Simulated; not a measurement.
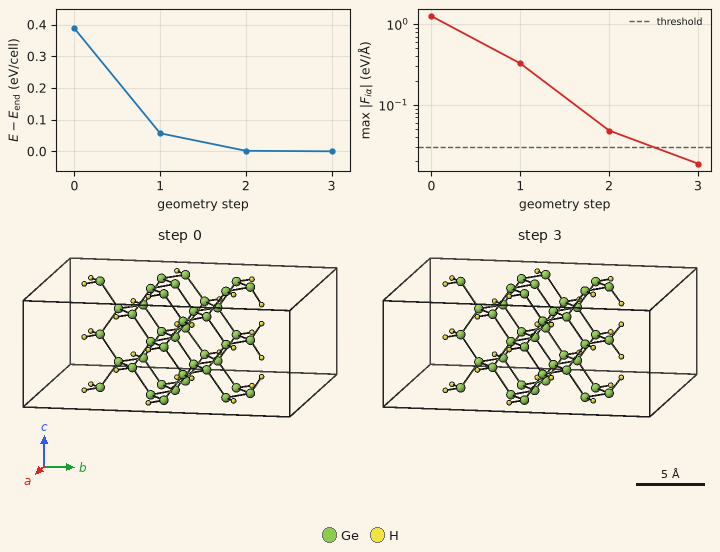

First and last geometry of a relaxation of a wire of composition Ge17H12, with the history of the run. Style: ball-and-stick. Shown: the 2 repeat of the cell, with the vacuum cut short, slightly off an axis.

Level of theory: DFT, PBEsol, PAW, plane waves. Set-up: plane-wave cutoff 420 eV; k-point mesh 1 × 1 × 8; no spin polarisation; atoms relaxed in a fixed cell; force threshold 0.03 eV/Å; at most 80 steps.

Read the history and describe the run.

Answer. It converged. Over 3 geometry steps the energy falls by 0.388 eV per cell of the calculation. The largest force component goes from 1.3 to 0.019 eV/Å. The atom that moves furthest relative to the structure's centre is an H atom (0.11 Å). By element the largest moves are H 0.11 Å, Ge 0.10 Å. The lattice vectors keep their values. Some distances before and after: Ge–Ge 2.521 → 2.434 Å, Ge–Ge 2.504 → 2.425 Å, Ge–H 1.491 → 1.552 Å, Ge–Ge 2.485 → 2.434 Å. Bond angles that change, for instance: H–Ge–H 112.7° → 105.5°, Ge–Ge–H 112.8° → 108.6°, Ge–Ge–H 106.5° → 110.6°.

Time and hardware: the PBEsol relaxation behind this (29 atoms in its input) took 4.2 s of wall time on one NVIDIA GB200 GPU, with 8 threads of Arm Neoverse V2. The host was shared, so the time is rough. The program was a development build.
